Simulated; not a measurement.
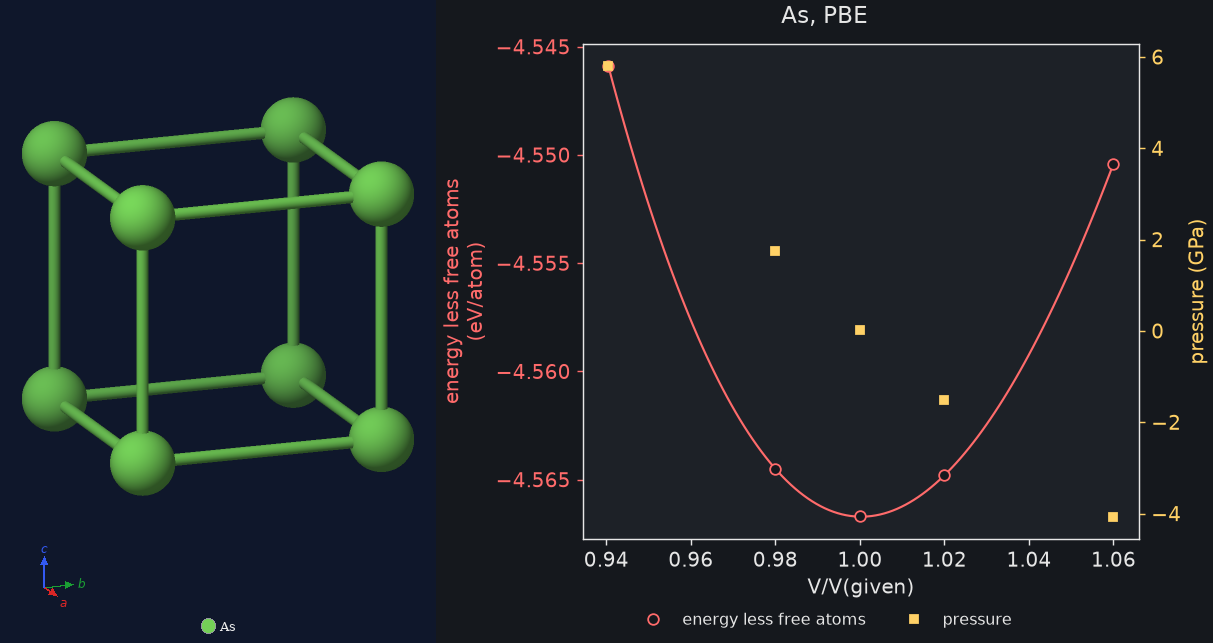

Plotted: energy less free atoms and pressure against V/V(given) for As, space group Pm-3m (No. 221). The conventional cell is drawn beside the plot.

Cell as given: a = 2.729 Å, b = 2.729 Å, c = 2.729 Å, α = 90.00°, β = 90.00°, γ = 90.00°; 1 atom.

How it was computed, with an electronic-structure code: periodic Kohn-Sham DFT of a crystal at fixed atoms, scaled to the stated factor times the given cell; pressure positive in compression, energy less spherical unpolarised free atoms. Level: PBE.

```json
{"setting": "method", "value": "all-electron LAPW"}
{"setting": "relativity", "value": "scalar"}
{"setting": "k mesh", "value": "13×13×13"}
{"setting": "occupations", "value": "Fermi–Dirac"}
{"setting": "smearing width", "value": "0.03 eV"}
{"setting": "basis error target", "value": "0.5 (meV/atom)"}
{"setting": "nucleus", "value": "Gaussian"}
```

V(given) is 20.33 Å³/atom.

How stiff is the solid, and where is its volume at rest?

Answer. A third-order Birch–Murnaghan fit gives V0 = 20.34 Å³/atom, B0 = 81 GPa and B′ = 5.0.

What does the pressure do across the range?

Answer. It falls from 5.797 GPa at V/V(given) 0.941 to −4.067 GPa at 1.060, and changes sign near 1.000.

Cost: 5 timed runs behind this took 6.2 to 11 s of wall time each (median 6.3 s), on one thread of Arm Neoverse V1. Launch command: `dft run input.yaml --threads 1 --pin off --max-ram 2048MiB --backend cpu --events-out ev --progress --plain --runs-dir out`. The hosts were shared, and the program was a development build.
